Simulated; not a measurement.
Given this structure, the geometry relaxed with the program, DFT PBE, scalar-relativistic, plane waves, PAW; the starting structure was generated, so it need not be a known form of this composition, written in its standard cell:

```xyz
8
Lattice="6.4102 0.0000 0.0000 0.0000 6.4102 0.0000 0.0000 0.0000 6.4102" Properties=species:S:1:pos:R:3 pbc="T T T"
Sn    0.0000    0.0000    0.0000
Te    0.0000    3.2051    0.0000
Sn    0.0000    3.2051    3.2051
Te    0.0000    0.0000    3.2051
Sn    3.2051    0.0000    3.2051
Te    3.2051    3.2051    3.2051
Sn    3.2051    3.2051    0.0000
Te    3.2051    0.0000    0.0000
```

What does the kinematic electron diffraction pattern along [111] look like at 120 kV (B = 0.8 Å²)?

The spots form a hexagonal net with both shortest vectors at d = 2.27 Å, 60.0° apart. They are -2 2 0 and -2 0 2. The pattern has symmetry 6mm. The lattice centring (F) removes all reflections that break h + k = 2n, h + l = 2n.

Strongest reflections with d > 0.80 Å, one of each family (|F|² from tabulated Gaussian fits of the electron scattering factors, times a small damping for the curvature of the Ewald sphere):

```
    hkl  d (Å)  I (strongest = 100)
 2 0 -2  2.266                  100
4 -2 -2  1.308                   28
 4 0 -4  1.133                   19
6 -2 -4  0.857                    7
```

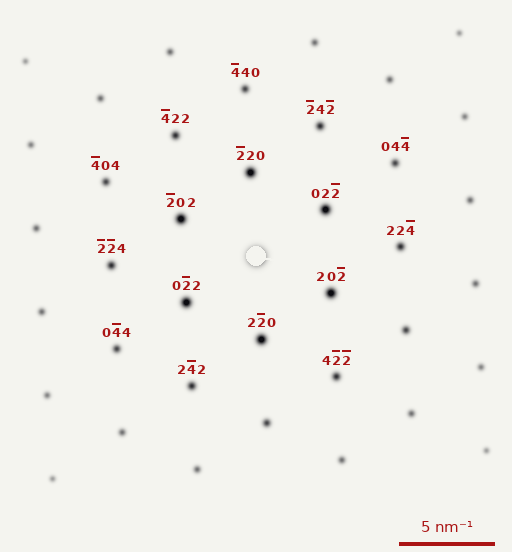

Calculated pattern, seen from the source side with [111] pointing towards the source.

Run time: the PBE cell relaxation behind this (6 atoms in its input) took 3.1 min on one thread of Arm Neoverse V1, with a peak memory of 0.76 GiB. Command: `dft run input.yaml --threads 1 --pin off --max-ram 2560MiB --backend cpu --events-out ev --progress --plain --runs-dir out`. The host was shared with other jobs. The program was a development build.
